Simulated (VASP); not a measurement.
The calculation's input:

```
ALGO = Normal ; DIPOL = 0.5 0.5 0.500
EDIFF = 1E-7 ; ENCUT = 520
GGA = PE ; HFSCREEN = 0.2
IDIPOL = 3 ; ISIF = 2
ISMEAR = 0 ; ISTART = 1
KPAR = 4 ; LASPH = T
LCHARG = T ; LDIPOL = T
LHFCALC = T ; LREAL = F
LVACPOTAV = T ; LVHAR = T
LWAVE = F ; NELM = 80
PREC = Accurate ; PRECFOCK = Fast
SIGMA = 0.03
```

Command:

```sh
cat potpaw_PBE.64/Te/POTCAR potpaw_PBE.64/W_sv/POTCAR > POTCAR
cp INCAR.step1 INCAR
mpirun -np 4 vasp_std > vasp.out
cp INCAR.step2 INCAR
mpirun -np 4 vasp_std > vasp.out
```

Theory: Kohn-Sham DFT of a periodic cell, HSE06, VASP PAW PBE potentials, recommended (VASP).

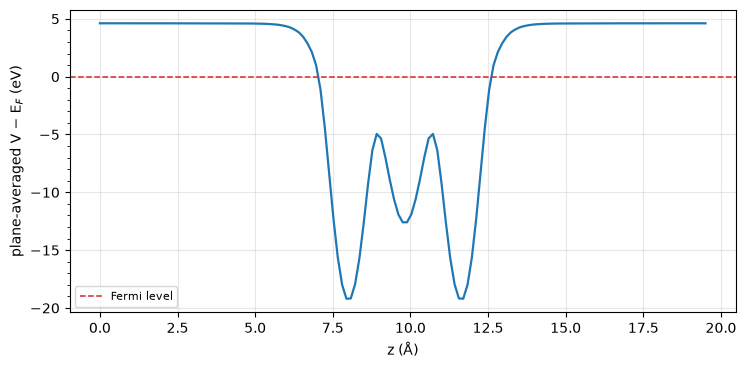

Te$_{2}$W. Plane average of the electrostatic potential (local pseudopotential plus Hartree) felt by an electron across the slab.

In a PAW calculation such maps are meaningful between the atoms, not at the nuclei.

How far above the Fermi level of the calculation is the vacuum level?

Answer. 4.6 eV. The slab has a gap, so the Fermi level lies inside it and this isn't a work function in the metallic sense.

How thick is the slab, and how wide the vacuum?

Answer. The outermost nuclei are 3.6 Å apart, in 3 atomic planes; the empty part of the cell is 16.0 Å wide.

Time and hardware: the VASP run behind this took 4.4 min of wall time on 4 MPI ranks of Intel Xeon Platinum 8259CL (Skylake/Cascade Lake). The host was shared with other jobs.
